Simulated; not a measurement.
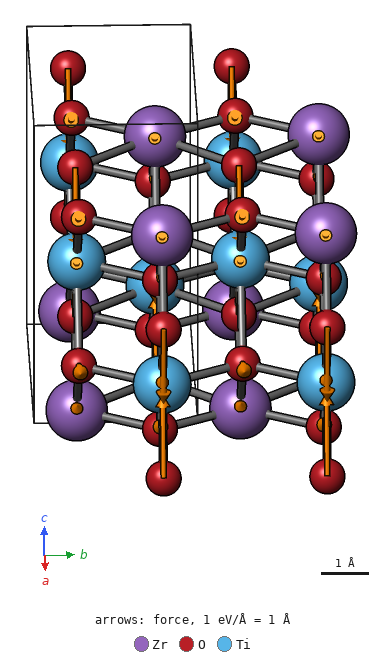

Starting geometry of solid ZrTiO₄ (built on the tetragonal host type) with the computed forces as orange arrows. The picture is a ball-and-stick view of the cell of the calculation, repeated 2 × 2 × 1 with one cell outlined, seen from a free direction.

Level of theory: DFT, PBE, plane waves, PAW. (plane-wave cutoff 420 eV; k-point mesh 4 × 6 × 4; occupations fermi dirac; smearing width 0.02 eV; no spin polarisation; cell and atoms relaxed; force threshold 0.005 eV/Å)

**Is this structure relaxed? If not, where do the atoms go?**

It isn't relaxed: the largest force vector, on O atoms, is 1.84 eV/Å. The final displacements follow the starting forces only in part (cosine between the two patterns 0.36). After 37 accepted moves (44 points after the start) the energy has fallen by 108 meV per atom. The largest force component goes from 1.8 to 0.0027 eV/Å. The pressure goes from 0.11 to −0.02 GPa. The line search rejected the trial steps at points 20, 28, 32 of the run, counted from 0. At 4 points the geometry stayed and the basis and grid were re-selected for the new cell (energy shift of 9.9 meV per atom at most each time). The largest moves relative to the cell, 0.41 Å, are those of O atoms. By element the largest moves are O 0.41 Å, Ti 0.36 Å, Zr 0.33 Å. Cell: a 5.118 → 5.372 Å (+5.0 %), b 3.527 → 3.466 Å (−1.7 %), c 7.053 → 7.400 Å (+4.9 %), β 90.0° → 103.0°. Volume +5.5 %. Among the contacts that change: O–Ti 2.344 → 3.446 Å, O–Zr 2.344 → 3.125 Å, O–Ti 2.344 → 2.059 Å, Ti–Zr 3.573 → 3.319 Å. Near contacts open: O–Ti (2.34 → 3.45 Å), O–Zr (2.34 → 3.13 Å). Among the angles between lasting bonds that change: Zr–O–Ti 120.2° → 137.3°, Zr–O–Ti 120.2° → 127.6°, Ti–O–Ti 97.6° → 91.7°. The space group stays P2_1/m (No. 11). The run took 3 min on 1 × NVIDIA H100 80GB HBM3 with 2 threads of AMD EPYC 7R13 Processor (Zen 3) (shared host), peak memory 1.3 GiB.
